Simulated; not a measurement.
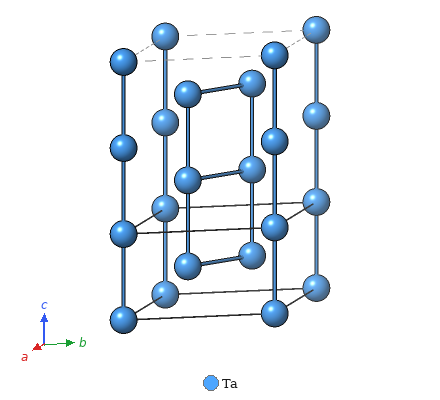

The structure; the drawing may span several cells.

Given this structure, the input geometry of an electronic-structure calculation (not necessarily at equilibrium); the starting structure was generated, so it need not be a known form of this composition, written in its standard cell:

```
CELL_PARAMETERS angstrom
4.84931 0.00000 0.00000
-2.42466 4.19963 0.00000
0.00000 0.00000 2.71223
ATOMIC_POSITIONS crystal
Ta 0.00000 0.00000 0.00000
Ta 0.33333 0.66667 0.50000
Ta 0.66667 0.33333 0.50000
```

### What does the kinematic electron diffraction pattern along [212] look like at 100 kV (B = 0.8 Å²)?

The spots form a rectangular net whose two shortest vectors correspond to d = 2.42 Å and 2.28 Å, 90.0° apart. They are -1 2 0 and -1 0 1. The pattern has symmetry 2mm. Reflections such as 2 0 -2, 1 2 -2, 3 -2 -2 are allowed by the space group alone, but for these atoms absent or too weak to see.

Strongest reflections with d > 0.80 Å, one of each family (|F|² from tabulated Gaussian fits of the electron scattering factors, times a small damping for the curvature of the Ewald sphere):

| hkl | d (Å) | I (strongest = 100) |
| --- | --- | --- |
| 1 -2 0 | 2.425 | 100 |
| 1 0 -1 | 2.278 | 40 |
| 2 -4 0 | 1.212 | 23 |
| 2 -2 -1 | 1.660 | 22 |
| 3 -4 -1 | 1.070 | 7 |
| 3 -6 0 | 0.808 | 6 |

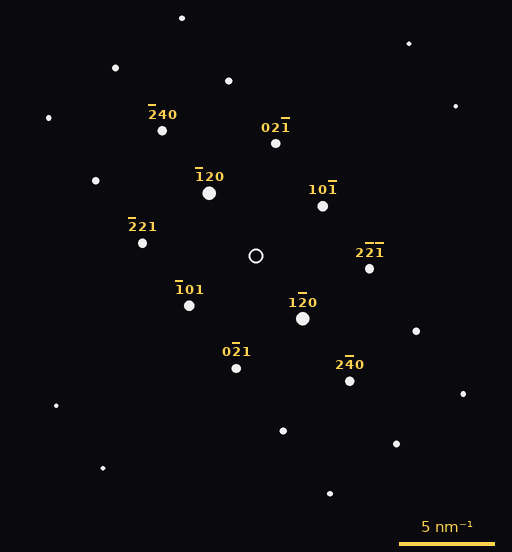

Calculated pattern, seen from the source side with [212] pointing towards the source.

The run behind this (3 atoms in its input) needed 34 s (wall time) on one thread of Intel Xeon Platinum 8259CL (Skylake/Cascade Lake). Command: `dft run input.yaml --threads 1 --pin off --max-ram 3584MiB --backend cpu --events-out ev --progress --plain --runs-dir out`. The host was shared, so the time is rough. The program was a development build.
